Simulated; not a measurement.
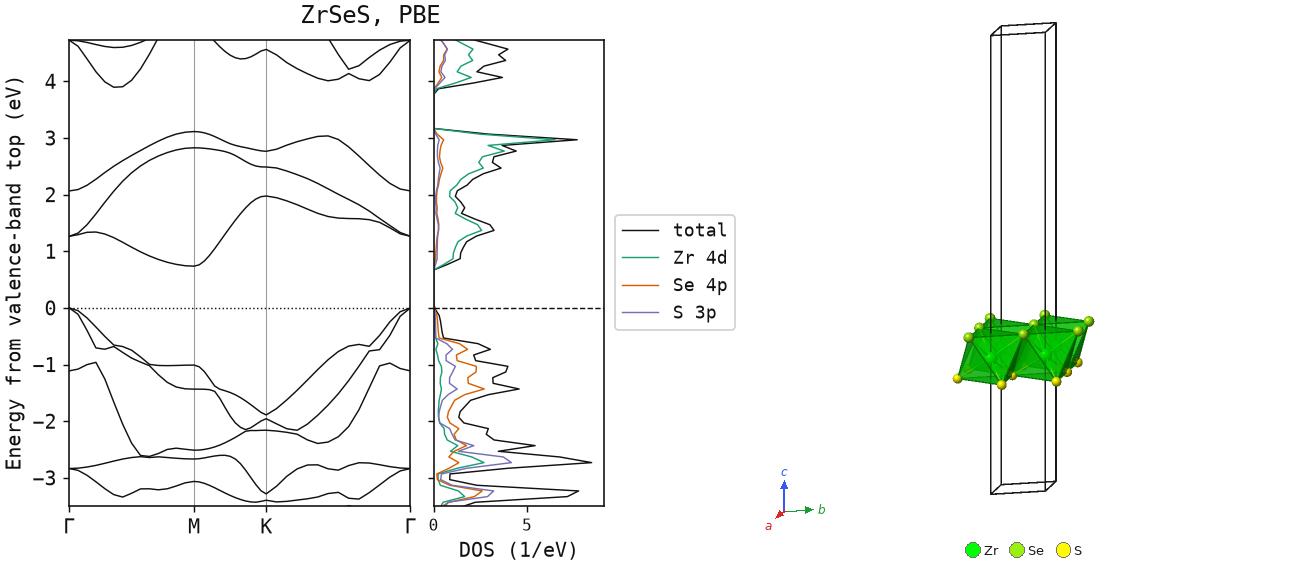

Describe the figure.

Band structure and density of states of ZrSeS (sheet), 3 atoms in the cell, beside the structure. DFT PBE, scalar-relativistic, plane waves, PAW, no spin polarisation, 12×12×1 k mesh, 420 eV cutoff, Gaussian smearing of 0.02 eV. Energies are counted from the top of the valence band. The partial curves are projected on Löwdin-orthogonalised atomic shells.

The material is gapped. The gap along this path is 0.74 eV and indirect, from the valence-band top at Γ to the conduction-band bottom at M; the smallest direct gap is 1.26 eV, at Γ. Two bands meet at the valence-band top at Γ: it is doubly degenerate (spin aside). The top valence band spans 1.9 eV and the lowest conduction band 1.2 eV. The direct gaps are 3.87 eV at K, 1.26 eV at Γ and 1.75 eV at M.

The structure is an invented one, so it need not be a known or stable phase.

The PBE single point behind this (3 atoms in its input) took 94 s of wall time on one thread of Arm Neoverse V2, with a peak memory of 0.62 GiB. The host was shared, and the program was a development build.
